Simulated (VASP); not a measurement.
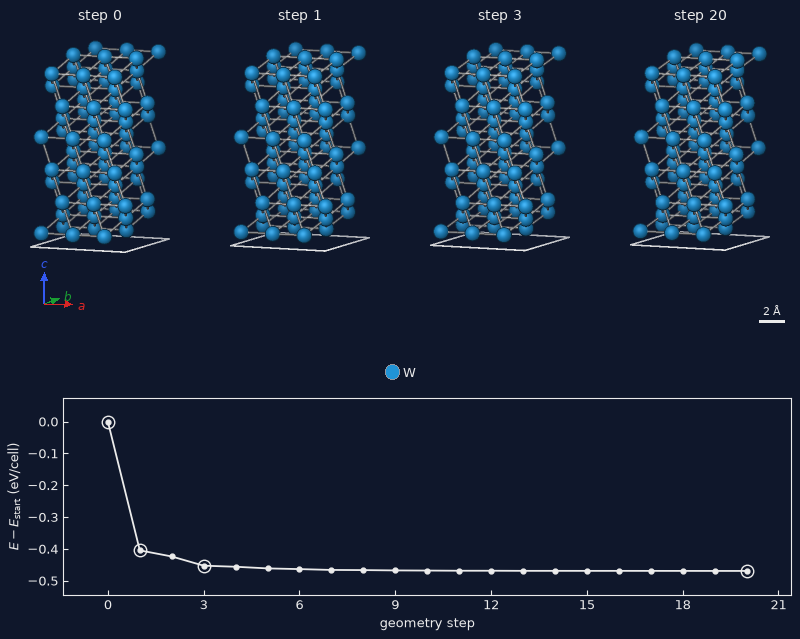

Frames of a relaxation of a slab of composition W, marked on the history of the run. A ball-and-stick model of the 3 × 2 repeat of the cell, outlined in the plane, without the vacuum, seen slightly off an axis.

The run lets the atoms move in a fixed cell.

Computed with VASP, Kohn-Sham DFT of a periodic cell, PBE, VASP PAW PBE potentials, recommended.

Input file:
```
PREC     = Accurate       # precision mode
ENCUT    = 520            # plane-wave cutoff, eV
EDIFF    = 1E-7           # SCF threshold, eV
ISMEAR   = 1              # smearing method
SIGMA    = 0.2            # smearing width, eV
LREAL    = F              # projectors in reciprocal space
LASPH    = T              # aspherical terms in the spheres
NELM     = 60             # most SCF steps
ALGO     = Fast           # electronic algorithm
ISIF     = 2              # what is computed and relaxed
LWAVE    = F              # write WAVECAR
LCHARG   = F              # write CHGCAR
GGA      = PE             # functional
IBRION   = 2              # ionic algorithm
NSW      = 60             # ionic steps
EDIFFG   = -0.01          # ionic threshold
KPAR     = 8
```

Command:
```bash
cat potpaw_PBE.64/W_sv/POTCAR > POTCAR
mpirun -np 8 vasp_std > vasp.out
```

Describe the path.

Answer. The energy falls by 0.469 eV per cell of the calculation in 20 geometry steps. Largest force component: 2 eV/Å at the start, 0.0093 eV/Å at the end. The largest moves relative to the structure's centre, 0.19 Å, are those of W atoms. The lattice vectors keep their values. Some distances before and after: W–W 2.757 → 2.559 Å, W–W 3.184 → 3.073 Å, W–W 3.184 → 3.109 Å, W–W 2.757 → 2.690 Å. Bond angles that change, for instance: W–W–W 109.5° → 113.7°, W–W–W 70.5° → 74.2°. From step 0 to 1: W atoms move most (0.10 Å), energy −0.404 eV per cell of the calculation. From step 1 to 3: W atoms move most (0.04 Å), energy −48.1 meV per cell of the calculation. From step 3 to 20: W atoms move most (0.06 Å), energy −16.5 meV per cell of the calculation.

```tsv
step	E − E(0), meV/atom	largest force component, eV/Å
0	0.00	2.0279
1	-33.70	0.5766
2	-35.30	0.3224
3	-37.71	0.1768
4	-37.99	0.1166
5	-38.42	0.0813
6	-38.60	0.0825
7	-38.83	0.0448
8	-38.87	0.0518
9	-38.95	0.0296
10	-38.99	0.0398
11	-39.03	0.0335
12	-39.03	0.0326
13	-39.06	0.0139
14	-39.06	0.0141
15	-39.07	0.0102
16	-39.07	0.0115
17	-39.07	0.0129
18	-39.08	0.0162
19	-39.08	0.0124
20	-39.09	0.0093
```

Run time: the PBE relaxation behind this (12 atoms in its input) needed 1.9 h on 8 MPI ranks of Intel Xeon Platinum 8488C (Sapphire Rapids). The host was shared, so the time is rough.
